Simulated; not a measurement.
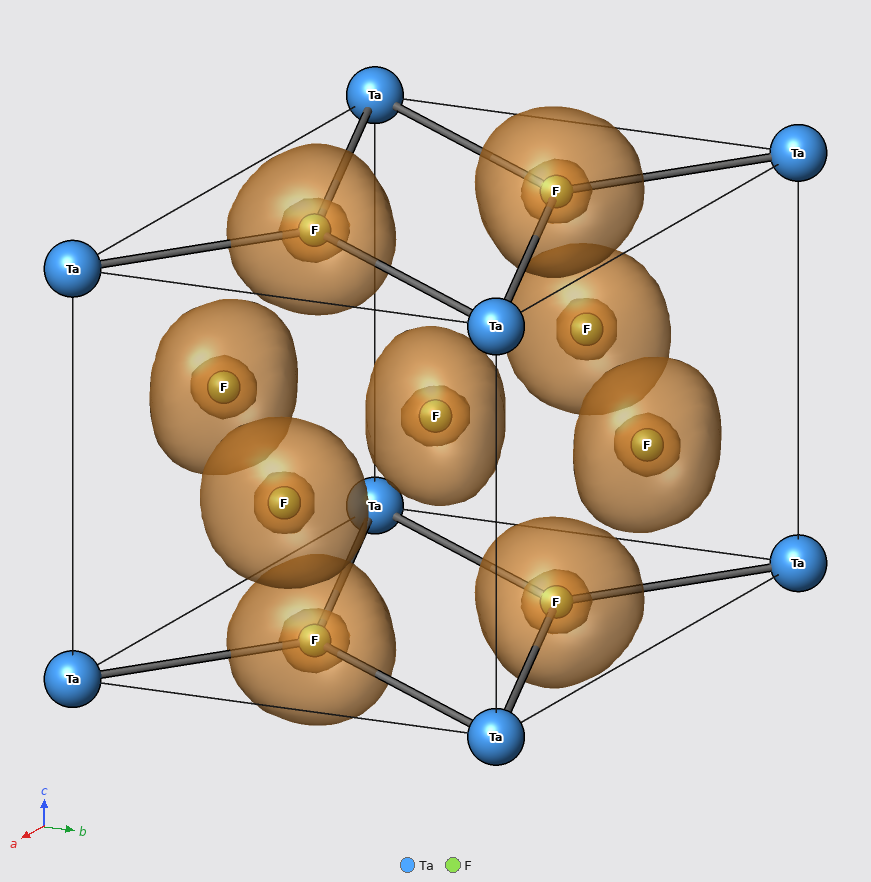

TaF$_{5}$. Isosurface of the ELF at 0.7 (orange), seen at an oblique angle. Only the valence region is drawn (cores and ρ < 0.01 e/Å³ removed). Sticks mark near contacts.

Space group P6/mmm; a structure generated by program, which may or may not match a known phase; spin-polarised.

Theory: DFT PBE, scalar-relativistic, plane waves, PAW.

In a PAW calculation such maps are meaningful between the atoms, not at the nuclei.

**Where are the electrons localised?**

The ELF exceeds this value in five regions wrapped around F (the valence shell of each), counted in one cell of 6 atoms. Regions shared between cells count once. Along the contacts the grid gives the following. Ta–F (2.32 Å): the ELF peaks at about 0.80 in the valence shell of F, 0.6 Å from its nucleus, and is about 0.10 at the midpoint (no localised pair shows between them).

**Metal or insulator at this level of theory?**

It has no gap at the Fermi level in this calculation; for some compounds with open d or f shells that is a failure of the functional, or of the magnetic order tried, and not a property.

**Which magnetic arrangement did the calculation end in?**

Parallel moments (a ferromagnetic arrangement) in this solution; site moments Ta: +0.9 μB; F: +0.4 μB (×3) in one cell of 6 atoms.

The PBE cell relaxation behind this (6 atoms in its input) needed 74 s (wall time) on one thread of Arm Neoverse V2, with a peak memory of 0.54 GiB. The command was `dft run input.yaml --threads 1 --pin off --max-ram 2048MiB --backend cpu --events-out ev --progress --plain --runs-dir out`. The host was shared, and the program was a development build.
